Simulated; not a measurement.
Input

```
crystal:
  lattice:
    - [2.5088397685, 0.0, 0.0]
    - [-1.2544198843, 2.1727189736, 0.0]
    - [0.0, 0.0, 17.5]
  atoms:
    - { symbol: B, position: [0.3333333333, 0.6666666667, 0.2571428571] }
    - { symbol: "N", position: [0.6666666667, 0.3333333333, 0.2570845068] }
    - { symbol: B, position: [0.5, 1.3333333333, 0.4544434942] }
    - { symbol: "N", position: [0.1666666667, 1.6666666667, 0.4544951198] }
basis:
  ecutwfc: 420
kpoints:
  mp_grid: { grid: [12, 12, 1] }
hamiltonian:
  xc: pbe
  dispersion: d3bj
scf:
  occupations: { method: gaussian, width: 0.05 }
output:
  forces: true
  eigenvalues: true
  write_density: true
  write_potential: true
  elf: true
  volumetric_format: npy
relax:
  adjacent_minimum: "off"
  f_tol: 0.003
  max_steps: 20
  constraints: [{ site: 0 }, { sites: [1, 2, 3], fix: xy }]
efield:
  axis: 3
  dipole_correction: true
  ramp_width: 0.04
```

Command:

```sh
dft run input.yaml --threads 1 --pin off --max-ram 3072MiB --backend cpu --events-out ev --progress --plain --runs-dir out
```

The fields are those of the relaxed geometry.

Level of theory: DFT PBE+D3(BJ), scalar-relativistic, plane waves, PAW.

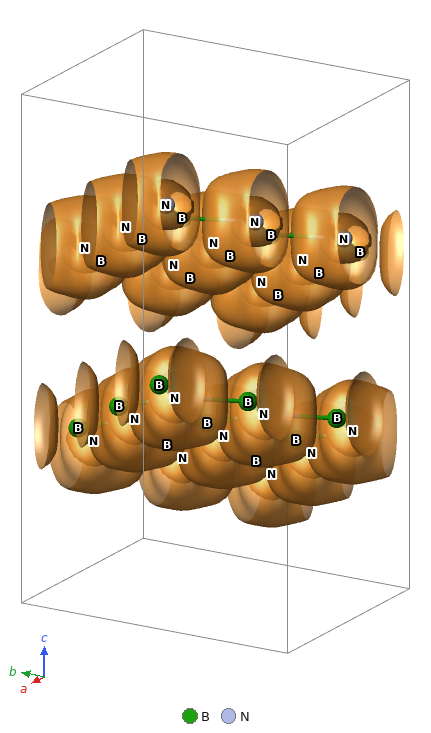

BN (slab). Isosurface of the ELF at 0.7 (orange), seen at an oblique angle. Only the valence region is drawn (cores and ρ < 0.01 e/Å³ removed). Sticks mark near contacts.

In a PAW calculation such maps are meaningful between the atoms, not at the nuclei.

> Where are the electrons localised?

The surface consists of two regions on N in which the atom's valence shell and bonds are merged, counted in one cell of 4 atoms. Counts are for one cell; the picture repeats the cell along the surface. Profiles from the grid: B–N (1.45 Å): the ELF peaks at about 0.95 between the atoms (a shared but strongly polarised pair).

A run of the PBE+D3(BJ) relaxation behind this (4 atoms in its input) took 41 s of wall time on one thread of Intel Xeon Platinum 8259CL (Skylake/Cascade Lake), with a peak memory of 0.46 GiB. The host was shared, and the program was a development build.
